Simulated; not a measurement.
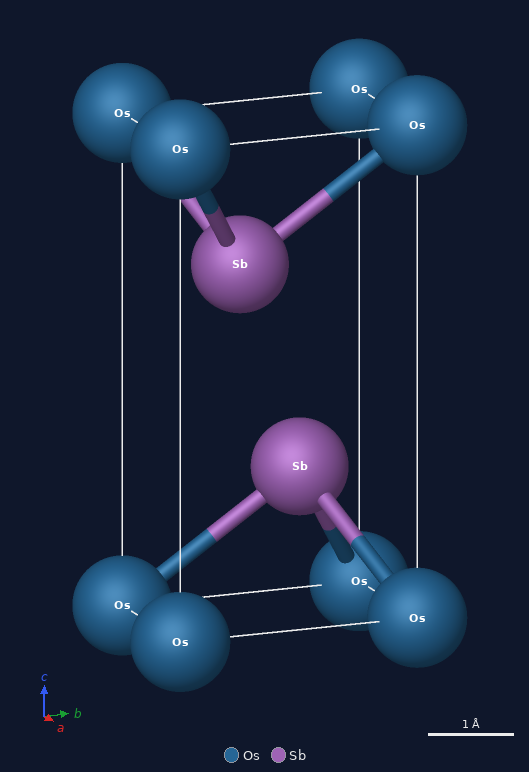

We look at a ball-and-stick model of the crystal slightly off an axis. The edges of the conventional unit cell are marked. Cell: a = 3.71 Å, b = 3.71 Å, c = 5.89 Å, α = 90.00°, β = 90.00°, γ = 120.00°.

The starting point was a structure type filled with these elements by a generator (whether the compound takes this form wasn't checked). Earlier steps of the study, as a rule a relaxation of our own, may have changed the cell and positions, so they can lie some per cent off the listed ones. It was the input of a calculation with the program.

Question: Notes on the structure:

Answer: Formula: Sb$_{2}$Os. The symmetry is that of P-3m1 (No. 164), on a primitive hexagonal lattice. One cell contains 2 Sb, 1 Os, 3 atoms in all. The neighbours of Os are six Sb in an octahedral arrangement at about 2.7 Å. Each Sb atom is coordinated by three Os in a trigonal pyramidal arrangement at about 2.7 Å. The contacts within bonding distance build Sb2Os layers parallel to (001).

Results below were computed with DFT PBE, scalar-relativistic, plane waves, PAW; the settings were an energy cutoff of 420 eV, k-points on a 10×10×6 grid, Gaussian smearing of 0.05 eV, no spin polarisation.

Question: How large a gap does the method give, if there is one?

Answer: No gap: in this calculation bands cross the Fermi level.

Question: What charge does Bader's analysis assign to each element?

Answer: Sb +0.32 e; Os -0.64 e.

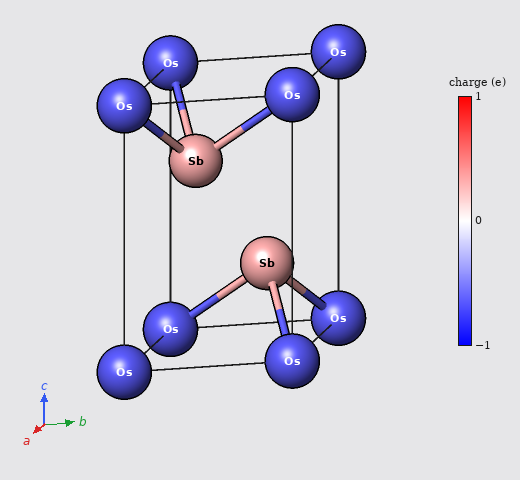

The atoms coloured by those charges. The run's cell of 3 atoms is drawn.

Question: Is this the optimised geometry for these settings?

Answer: Yes. All forces vanish to within 0.01 eV/Å. The pressure is 0.0 GPa, close to zero.

The PBE single point behind this (3 atoms in its input) took 28 s of wall time on 2 threads of Arm Neoverse V1, with a peak memory of 0.54 GiB. The command was `dft run input.yaml --threads 2 --pin off --max-ram 2662MiB --backend cpu --events-out ev --progress --plain --runs-dir out`. The host was shared, and the program was a development build.
